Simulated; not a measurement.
```cif
data_structure
_symmetry_space_group_name_H-M 'P 1'
_symmetry_Int_Tables_number 1
_cell_length_a 5.5076
_cell_length_b 5.5076
_cell_length_c 14.7087
_cell_angle_alpha 90.000
_cell_angle_beta 90.000
_cell_angle_gamma 120.000
_cell_volume 386.40
loop_
_atom_site_label
_atom_site_type_symbol
_atom_site_fract_x
_atom_site_fract_y
_atom_site_fract_z
_atom_site_occupancy
In1 In 0.33333 0.66667 0.02314 1
In2 In 0.00000 0.00000 0.35648 1
In3 In 0.66667 0.33333 0.68981 1
In4 In 0.66667 0.33333 0.18981 1
In5 In 0.33333 0.66667 0.52314 1
In6 In 0.00000 0.00000 0.85648 1
In7 In 0.33333 0.66667 0.31019 1
In8 In 0.00000 0.00000 0.64352 1
In9 In 0.66667 0.33333 0.97686 1
In10 In 0.00000 0.00000 0.14352 1
In11 In 0.66667 0.33333 0.47686 1
In12 In 0.33333 0.66667 0.81019 1
O1 O 0.70315 0.00000 0.25000 1
O2 O 0.36981 0.33333 0.58333 1
O3 O 0.03648 0.66667 0.91667 1
O4 O 0.29685 0.29685 0.25000 1
O5 O 0.96352 0.63019 0.58333 1
O6 O 0.63019 0.96352 0.91667 1
O7 O 0.96352 0.33333 0.08333 1
O8 O 0.63019 0.66667 0.41667 1
O9 O 0.29685 0.00000 0.75000 1
O10 O 0.66667 0.63019 0.08333 1
O11 O 0.33333 0.96352 0.41667 1
O12 O 0.00000 0.29685 0.75000 1
O13 O 0.36981 0.03648 0.08333 1
O14 O 0.03648 0.36981 0.41667 1
O15 O 0.70315 0.70315 0.75000 1
O16 O 0.00000 0.70315 0.25000 1
O17 O 0.66667 0.03648 0.58333 1
O18 O 0.33333 0.36981 0.91667 1
```

Space group R-3c; started from the corundum prototype, which need not be the ambient phase; changed on purpose from its base cell (uniaxial z strain +1.0%); computed pressure about −3 GPa in this cell.

These are results of an electronic-structure code, DFT, HSE06, plane waves, PAW, not measurements.

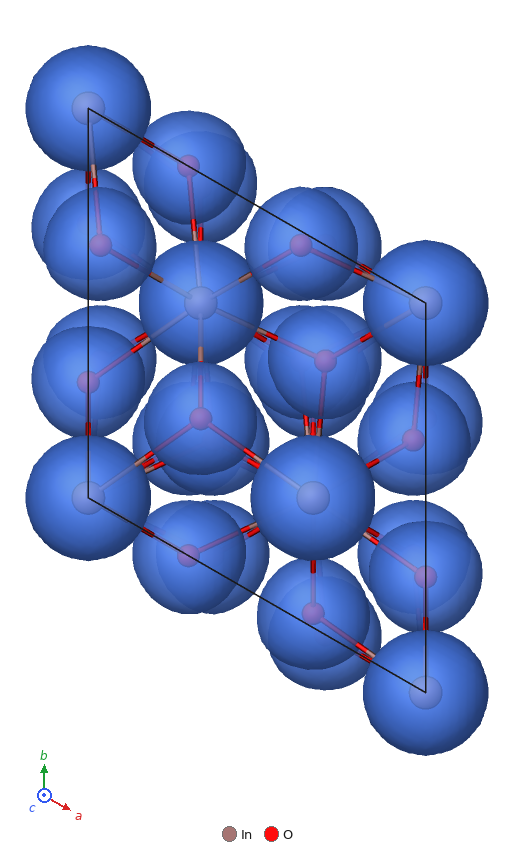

In$_{2}$O$_{3}$. Isosurface of the valence electron density at 0.8 e/Å³ (blue), seen along the c axis. Sticks mark near contacts.

In a PAW calculation such maps are meaningful between the atoms, not at the nuclei.

**What does this surface tell about the bonding?**

At this value the density breaks into separate islands; it holds about 75 % of the electrons treated as valence (semicore included). It bridges none of the near contacts. It is pinched off along the sampled In–O (2.14 Å) and In–O (2.26 Å) contacts. On the grid the lowest density along these lines, outside the cores, is 0.54 e/Å³ (In–O, 2.14 Å) and 0.41 e/Å³ (In–O, 2.26 Å).

Cost: the HSE06 single point behind this (10 atoms in its input) took 59 s (wall time) on one NVIDIA H100 GPU, with 2 threads of AMD EPYC 7R13 (Zen 3). The host was shared, so the time is rough. The program was a development build.
